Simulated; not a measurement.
## What a change does: geometry relaxation on AlCu5

System: AlCu5 (Pmmm, 6 atoms in the cell).
Method of run 1: DFT, PBE, plane waves, PAW, no spin polarisation.

The structure was made by a generator, so it may or may not be a known phase. Text and figures count atoms from 1; the logs count them from 0 in places.

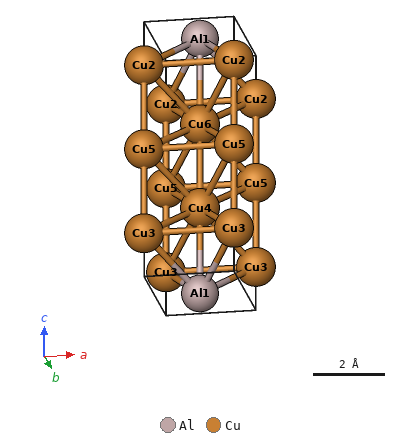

The input geometry (ball-and-stick view of the cell of the calculation, seen at an oblique angle; atoms are numbered from 1 in the order of the input). An atom can appear more than once, as a periodic image. Near neighbours in the periodic cell (some may lie outside the picture): Al has 2 Al at 2.59 Å and 10 Cu at 2.51 to 2.56 Å; Cu has 4 Al at 2.51 Å and 8 Cu at 2.49 to 2.59 Å; Cu has 1 Al at 2.56 Å and 11 Cu at 2.49 to 2.59 Å; Cu has 12 Cu at 2.49 to 2.59 Å.

### The input, run 1
```yaml
crystal:
  lattice:
    - [2.5853124206, 0.0, 0.0]
    - [0.0, 3.4364276863, 0.0]
    - [0.0, 0.0, 7.6201219854]
  atoms:
    - { symbol: Al, position: [0.5, 0.5, 0.0] }
    - { symbol: Cu, position: [0.0, 0.0, 0.8299043662] }
    - { symbol: Cu, position: [0.0, 0.0, 0.1700956338] }
    - { symbol: Cu, position: [0.5, 0.5, 0.3360349745] }
    - { symbol: Cu, position: [0.0, 0.0, 0.5] }
    - { symbol: Cu, position: [0.5, 0.5, 0.6639650255] }
basis:
  ecutwfc: 420
kpoints:
  mp_grid: { grid: [14, 10, 6] }
hamiltonian:
  xc: pbe
scf:
  occupations: { method: gaussian, width: 0.1 }
  convergence: { dr2_threshold: 1.0e-09 }
output:
  forces: true
  eigenvalues: true
  stress: true
relax:
  adjacent_minimum: "off"
  f_tol: 0.01
  max_steps: 30
  cell: { stress_tol: 0.1, fix: [volume] }
```

Command:
```bash
dft run input.yaml --threads 4 --pin off --max-ram 8192MiB --backend cpu --events-out ev --progress --plain --runs-dir out
```

Hardware: 4 threads of Intel Xeon (Granite Rapids), 64 GiB of memory available, shared host.

### Output, shortened to warnings, some set-up lines, iterations and results (run 1)
```
Basis set: ecut = 420 eV, 1347 PW (Γ), exchange–correlation on 36×48×108 points (8 copies of the dense FFT grid, shifted against one another)
Symmetry: 8 space group operations
k-points: 192 of 840
Initial density: superposition of atomic densities (neutral atoms: chi_scale 0, normalization atom), corrected by the library's trained network
[...]
SCF iter   1: F=—  HF=-33663.617389 eV  |F-HF|=—  |Δ(HF+E_count)|=         —  Δρ=3.81e-3  dr2=8.09e-3  ethr=1.77e-3  ⟨swp⟩=5.2  Hψ=39363  notcnv=0  defer=124
SCF iter   2: F=—  HF=-33663.616350 eV  |F-HF|=—  |Δ(HF+E_count)|=   1.04e-3  Δρ=1.23e-3  dr2=2.31e-3  ethr=8.25e-6  ⟨swp⟩=2.1  Hψ=17837  notcnv=0  defer=165
SCF iter   3: F=—  HF=-33663.616023 eV  |F-HF|=—  |Δ(HF+E_count)|=   3.27e-4  Δρ=8.81e-4  dr2=1.08e-3  ethr=2.36e-6  ⟨swp⟩=1.0  Hψ=10639  notcnv=0  defer=165
SCF iter   4: F=—  HF=-33663.615838 eV  |F-HF|=—  |Δ(HF+E_count)|=   1.85e-4  Δρ=2.59e-4  dr2=1.32e-4  ethr=1.11e-6  ⟨swp⟩=2.2  Hψ=14844  notcnv=0  defer=165
SCF iter   5: F=—  HF=-33663.615828 eV  |F-HF|=—  |Δ(HF+E_count)|=   9.73e-6  Δρ=1.54e-4  dr2=3.12e-5  ethr=1.35e-7  ⟨swp⟩=2.2  Hψ=15652  notcnv=0  defer=165
[... 21 lines ...]
SCF iter   5: F=-33663.615919 eV  HF=-33663.615919 eV  |F-HF|=7.28e-12  |Δ(HF+E_count)|=  7.28e-12  Δρ=6.01e-8  dr2=3.06e-12  ethr=1.00e-12  ⟨swp⟩=1.0  Hψ=11328  notcnv=0
SCF iter   6: F=-33663.615919 eV  HF=-33663.615919 eV  |F-HF|=7.28e-12  |Δ(HF+E_count)|=    0.00e0  Δρ=2.05e-8  dr2=5.97e-13  ethr=1.00e-12  ⟨swp⟩=1.0  Hψ=11328  notcnv=0
SCF iter   7: F=-33663.615919 eV  HF=-33663.615919 eV  |F-HF|=1.46e-11  |Δ(HF+E_count)|=    0.00e0  Δρ=1.29e-8  dr2=1.36e-13  ethr=1.00e-12  ⟨swp⟩=1.2  Hψ=23928  notcnv=0
SCF 3 converged in 7 iterations: F = -33663.615919 eV  dr2 = 1.36e-13
relax step   3: F+E_penalty+E_count = -33663.61591877 eV  Δ(F+E_penalty+E_count) = -3.009e-6 eV  max|allowed force component| = 8.430e-3 eV/Å  Δτ_max = 0.0000 Å  P = +15.767 …
basis re-selected at this cell: Δ(F+E_penalty+E_count) = -3.009e-6 eV, ΔP = -0.000 GPa vs the last step (what re-selecting the basis moved, of the pressure what is left beyond the Pulay correction that the steps carried, after the strain that the cell walked since its last selection, with what the …
SCF converged after 7 iterations
Free energy (F): -33663.615919 eV
Harris-Foulkes:  -33663.615919 eV  (|F-HF|=1.46e-11)
Internal energy: -33663.607915 eV  (E = F + TS)
E sigma→0 (E₀):  -33663.611917 eV
Entropy (-TS):   -0.008004 eV (-1.334 meV/atom)
Fermi energy:    17.153015 eV
--- Per-component energies (eV) ---
  E_band       = -1775.209219
  E_kinetic    = 1531.184785
  E_local      = -23274.674253  (includes V_loc(G=0)·N_el)
  E_nonlocal   = 1951.563030
  E_hartree    = 10439.837357
  E_xc         = -493.369628
  E_vxc        = -614.710446  (∫ρ·V_xc dr)
  E_paw        = -8774.059685  (= ΣΔE_a)
  E_vpaw       = -2248.248514  (= ΣTr[D̂ρ^β])
  E_aug_tail   = 0.001453  (compensation charges beyond the density's cutoff)
  E_ewald      = -15044.090974
  E_smearing   = -0.008004  (= −TS)
  E_closure    = 0.000000  (closes the sum)
  Σ components = -33663.615919   (vs F -33663.615919, Δ=0.00e0)
--- Forces (eV/Å), atoms counted from 1 ---
  atom   1  Al     0.00000000     0.00000000     0.00000000
  atom   2  Cu     0.00000000     0.00000000     0.00842983
  atom   3  Cu     0.00000000    -0.00000000    -0.00842983
  atom   4  Cu     0.00000000    -0.00000000    -0.00447410
  atom   5  Cu     0.00000000     0.00000000     0.00000000
  atom   6  Cu     0.00000000     0.00000000     0.00447410
  max |Σ_I F_I| component: 1.73e-18 eV/Å
--- Stress (GPa, compression-positive) ---
       15.788208      -0.000000       0.000000
       -0.000000      15.699688      -0.000000
        0.000000      -0.000000      15.814469
  P = ⅓ Tr σ = 15.7675 GPa (157.675 kbar)
--- Relaxed structure (2 steps of the walk, 2 accepted, 1 SCFs on fresh bases) ---
  F+E_penalty+E_count = -33663.61591877 eV   max|allowed force component| = 8.430e-3 eV/Å   (the final SCF, on the basis selected at the relaxed cell)
  cell:  # Å, volume = 67.6990 Å³
    - [2.585587843271165, -6.719270926418231e-34, -3.665056868955399e-34]
    - [-8.93133396927535e-34, 3.4356413583949412, -2.031985650748567e-20]
[...]
```

For run 2 the input was changed thus:
```diff
-  convergence: { dr2_threshold: 1.0e-09 }
```

What does this change do to the results?

Both reach the same energy, so the change doesn't alter the result. The SCF takes 23 iterations over all geometry steps against 25.

### Output, shortened to warnings, some set-up lines, iterations and results (run 2)
```
Basis set: ecut = 420 eV, 1347 PW (Γ), exchange–correlation on 36×48×108 points (8 copies of the dense FFT grid, shifted against one another)
Symmetry: 8 space group operations
k-points: 192 of 840
Initial density: superposition of atomic densities (neutral atoms: chi_scale 0, normalization atom), corrected by the library's trained network
[...]
SCF iter   1: F=—  HF=-33663.617389 eV  |F-HF|=—  |Δ(HF+E_count)|=         —  Δρ=3.81e-3  dr2=8.09e-3  ethr=1.77e-3  ⟨swp⟩=5.2  Hψ=39363  notcnv=0  defer=124
SCF iter   2: F=—  HF=-33663.616350 eV  |F-HF|=—  |Δ(HF+E_count)|=   1.04e-3  Δρ=1.23e-3  dr2=2.31e-3  ethr=8.25e-6  ⟨swp⟩=2.1  Hψ=17837  notcnv=0  defer=165
SCF iter   3: F=—  HF=-33663.616023 eV  |F-HF|=—  |Δ(HF+E_count)|=   3.27e-4  Δρ=8.81e-4  dr2=1.08e-3  ethr=2.36e-6  ⟨swp⟩=1.0  Hψ=10639  notcnv=0  defer=165
SCF iter   4: F=—  HF=-33663.615838 eV  |F-HF|=—  |Δ(HF+E_count)|=   1.85e-4  Δρ=2.59e-4  dr2=1.32e-4  ethr=1.11e-6  ⟨swp⟩=2.2  Hψ=14844  notcnv=0  defer=165
SCF iter   5: F=—  HF=-33663.615828 eV  |F-HF|=—  |Δ(HF+E_count)|=   9.73e-6  Δρ=1.54e-4  dr2=3.12e-5  ethr=1.35e-7  ⟨swp⟩=2.2  Hψ=15652  notcnv=0  defer=165
[... 19 lines ...]
SCF iter   6: F=-33663.615919 eV  HF=-33663.615919 eV  |F-HF|=7.28e-12  |Δ(HF+E_count)|=  7.28e-12  Δρ=2.75e-8  dr2=3.24e-12  ethr=1.00e-12  ⟨swp⟩=1.0  Hψ=11328  notcnv=0
SCF iter   7: F=-33663.615919 eV  HF=-33663.615919 eV  |F-HF|=7.28e-12  |Δ(HF+E_count)|=  7.28e-12  Δρ=2.18e-8  dr2=4.65e-13  ethr=1.00e-12  ⟨swp⟩=1.0  Hψ=11328  notcnv=0
SCF iter   8: F=-33663.615919 eV  HF=-33663.615919 eV  |F-HF|=7.28e-12  |Δ(HF+E_count)|=    0.00e0  Δρ=1.95e-8  dr2=4.10e-13  ethr=1.00e-12  ⟨swp⟩=1.4  Hψ=24112  notcnv=0
SCF 3 converged in 8 iterations: F = -33663.615919 eV  dr2 = 4.10e-13
relax step   3: F+E_penalty+E_count = -33663.61591877 eV  Δ(F+E_penalty+E_count) = -3.010e-6 eV  max|allowed force component| = 8.424e-3 eV/Å  Δτ_max = 0.0000 Å  P = +15.767 …
basis re-selected at this cell: Δ(F+E_penalty+E_count) = -3.010e-6 eV, ΔP = -0.000 GPa vs the last step (what re-selecting the basis moved, of the pressure what is left beyond the Pulay correction that the steps carried, after the strain that the cell walked since its last selection, with what the …
SCF converged after 8 iterations
Free energy (F): -33663.615919 eV
Harris-Foulkes:  -33663.615919 eV  (|F-HF|=7.28e-12)
Internal energy: -33663.607915 eV  (E = F + TS)
E sigma→0 (E₀):  -33663.611917 eV
Entropy (-TS):   -0.008004 eV (-1.334 meV/atom)
Fermi energy:    17.153015 eV
--- Per-component energies (eV) ---
  E_band       = -1775.209238
  E_kinetic    = 1531.184783
  E_local      = -23274.669004  (includes V_loc(G=0)·N_el)
  E_nonlocal   = 1951.563037
  E_hartree    = 10439.834718
  E_xc         = -493.369626
  E_vxc        = -614.710443  (∫ρ·V_xc dr)
  E_paw        = -8774.059687  (= ΣΔE_a)
  E_vpaw       = -2248.248543  (= ΣTr[D̂ρ^β])
  E_aug_tail   = 0.001453  (compensation charges beyond the density's cutoff)
  E_ewald      = -15044.093590
  E_smearing   = -0.008004  (= −TS)
  E_closure    = -0.000000  (closes the sum)
  Σ components = -33663.615919   (vs F -33663.615919, Δ=0.00e0)
--- Forces (eV/Å), atoms counted from 1 ---
  atom   1  Al     0.00000000    -0.00000000     0.00000000
  atom   2  Cu     0.00000000    -0.00000000     0.00842408
  atom   3  Cu    -0.00000000     0.00000000    -0.00842408
  atom   4  Cu    -0.00000000     0.00000000    -0.00447209
  atom   5  Cu    -0.00000000     0.00000000     0.00000000
  atom   6  Cu     0.00000000    -0.00000000     0.00447209
  max |Σ_I F_I| component: 1.58e-30 eV/Å
--- Stress (GPa, compression-positive) ---
       15.788205       0.000000       0.000000
        0.000000      15.699685      -0.000000
        0.000000      -0.000000      15.814469
  P = ⅓ Tr σ = 15.7675 GPa (157.675 kbar)
--- Relaxed structure (2 steps of the walk, 2 accepted, 1 SCFs on fresh bases) ---
  F+E_penalty+E_count = -33663.61591877 eV   max|allowed force component| = 8.424e-3 eV/Å   (the final SCF, on the basis selected at the relaxed cell)
  cell:  # Å, volume = 67.6990 Å³
    - [2.585587695727927, -4.886742491940532e-34, -3.665056868955399e-34]
    - [-6.4955156140184355e-34, 3.435641780051144, -2.0308972553300917e-20]
[...]
```

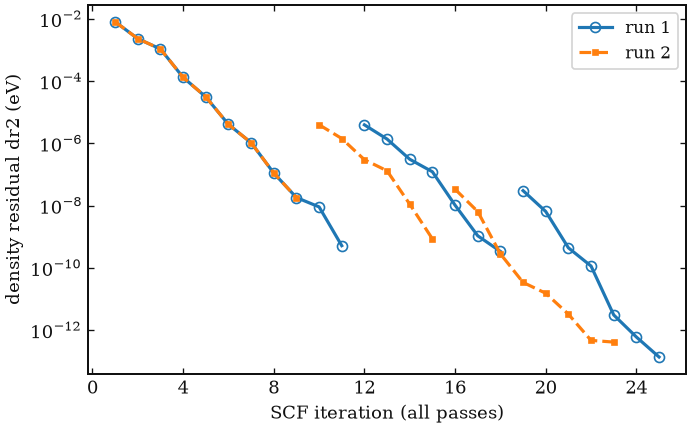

Convergence of the two runs: density residual dr2 against the SCF iteration. A break in a curve parts two SCF passes. Run 1 takes 25 iterations in all, and run 2 takes 23.

### The two runs side by side

| quantity | run 1 | run 2 |
| --- | --- | --- |
| outcome | converged | converged |
| free energy per atom (eV) | −5610.6027 | −5610.6027 |
| energy per atom, smearing taken to zero (eV) | −5610.6020 | −5610.6020 |
| gap on the mesh (eV) | 0.00 | 0.00 |
| pressure (GPa) | 15.77 | 15.77 |
| largest force (eV/Å) | 0.008 | 0.008 |
| SCF iterations | 25 | 23 |
| irreducible k-points | 192 | 192 |
| wall time (shared host) | 19 s | 17 s |

For both runs: The cell is under a pressure of 15.8 GPa at this level, so it is not at its volume of zero pressure.
